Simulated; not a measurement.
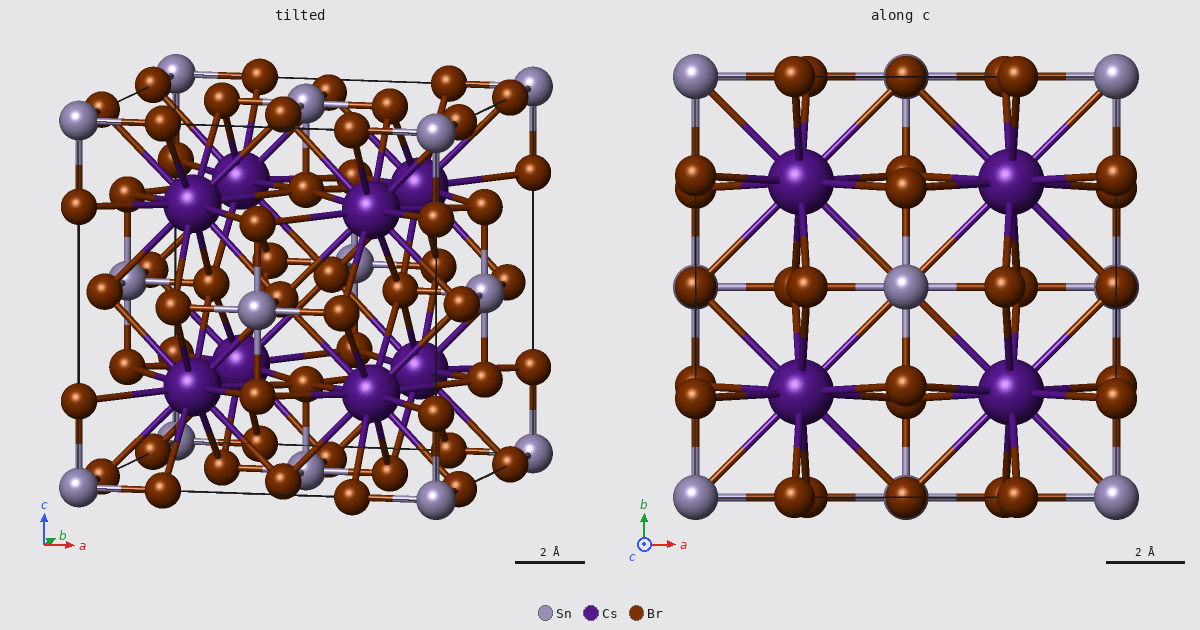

Crystal structure, ball-and-stick style, seen slightly off an axis and along the c axis. The lines enclose the conventional unit cell; boundary atoms appear with their images. Cell: a = 10.82 Å, b = 10.82 Å, c = 10.82 Å, α = 90.00°, β = 90.00°, γ = 90.00°.

The model is a generated cell, made by putting these elements into a known structure type (the compound may or may not exist in this form); its atoms and cell weren't optimised. It went into a calculation with the program.

**What structure is drawn here?**

Composition: Cs2SnBr6. The symmetry is that of Fm-3m (No. 225), on a face-centred cubic lattice. It has 36 atoms to the cell (8 Cs, 4 Sn, 24 Br). The coordination shell of Sn holds six Br in an octahedral arrangement at about 2.5 Å. About every Cs there are twelve Br in a cuboctahedral arrangement at about 3.8 Å. The Br atoms are each bonded to four Cs and one Sn in a distorted square pyramidal arrangement (about 3.8 Å to Cs, 2.5 Å to Sn). With all bonds counted the structure is a three-dimensional framework. Leaving out the bonds to Cs, what remains is separate SnBr6 groups.

All computed values are from the program, DFT, PAW plane waves, PBE. Settings: a 420 eV plane-wave basis, k-points about 0.25 Å⁻¹ apart, Fermi-Dirac smearing of 0.024 eV, no spin polarisation.

**Predict the gap.**

A semiconductor at this level, with a gap of 1.95 eV on the k-mesh.

**What net charge does each kind of atom have (Bader)?**

Cs +0.85 e; Sn +1.73 e; Br -0.57 e.

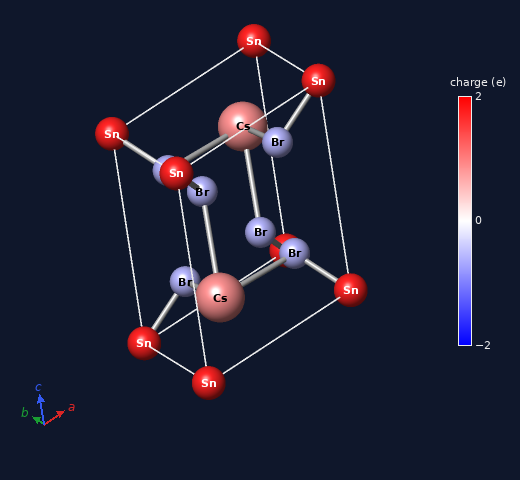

The atoms coloured by those charges. The run's cell of 9 atoms is drawn, so axes and origin can differ from the first picture.

**Is this the optimised geometry for these settings?**

No. The largest force is 1.09 eV/Å, on Br. The pressure is 3.8 GPa, so the cell would expand.

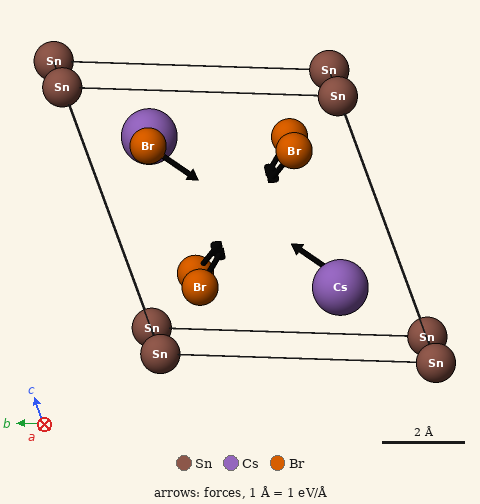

The forces as arrows. The run's cell of 9 atoms is drawn, so axes and origin can differ from the first picture.

Cost: the run behind this (9 atoms in its input) took 76 s of wall time on one thread (processor not recorded). The program was a development build.
